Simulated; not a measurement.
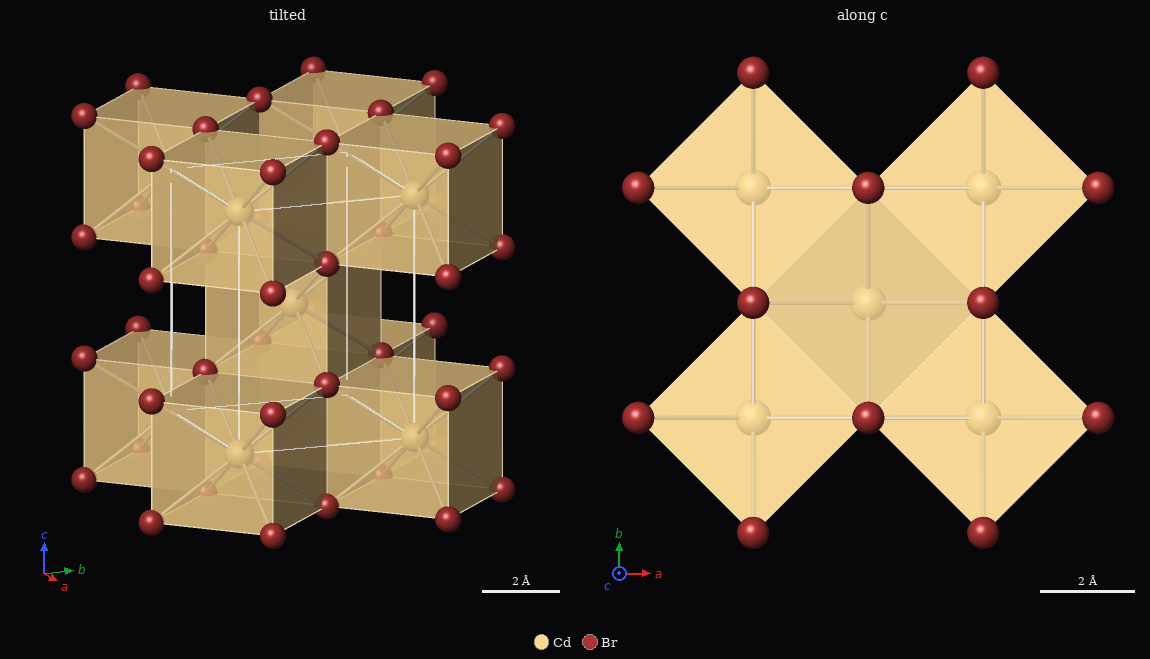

Structure drawing (polyhedral), viewed slightly off an axis and along the c axis. Lines trace the edges of the conventional unit cell. Some atoms of the next cells are drawn as well.

CdBr₂, space group I4/mmm (No. 139), a = 4.908 Å, b = 4.908 Å, c = 6.538 Å, α = 90.00°, β = 90.00°, γ = 90.00°. The structure comes from a structure type filled with these elements by a generator (whether the compound takes this form wasn't checked). The cell was then strained or its atoms displaced on purpose. It was the input of a calculation with the program.

This one geometry was computed with an electronic-structure code (DFT, plane waves, PAW) at three levels of theory: r2SCAN, PBE and HSE06. It was relaxed with r2SCAN and then strained.

How does the band gap change with the level of theory?

PBE: a gap of 0.06 eV, indirect; r2SCAN: a gap of 0.67 eV, indirect; HSE06: a gap of 1.17 eV, indirect.

Collect the results in a table.

| level | cutoff (eV) | k-mesh of the run's cell | gap (eV) | pressure (GPa) |
| --- | --- | --- | --- | --- |
| r2SCAN | 500 | 6×6×6 | 0.67 | 3.3 |
| PBE | 420 | 6×6×6 | 0.06 | 4.5 |
| HSE06 | 420 | 4×4×4 | 1.17 | 3.3 |

Gaps are taken on the k-mesh, the band path or extra points of each run.

Wall-clock times with 3 atoms in the input: PBE single point, 3.4 s; r2SCAN single point, 7.9 s; HSE06 single point, 92 s. They ran on 4 threads (processor not recorded). Launch command: `dft run input.yaml --threads 4 --pin off --max-ram 3686MiB --backend cpu --events-out ev --progress --plain --runs-dir out`. The times give a sense of scale, and aren't a controlled comparison. The program was a development build.
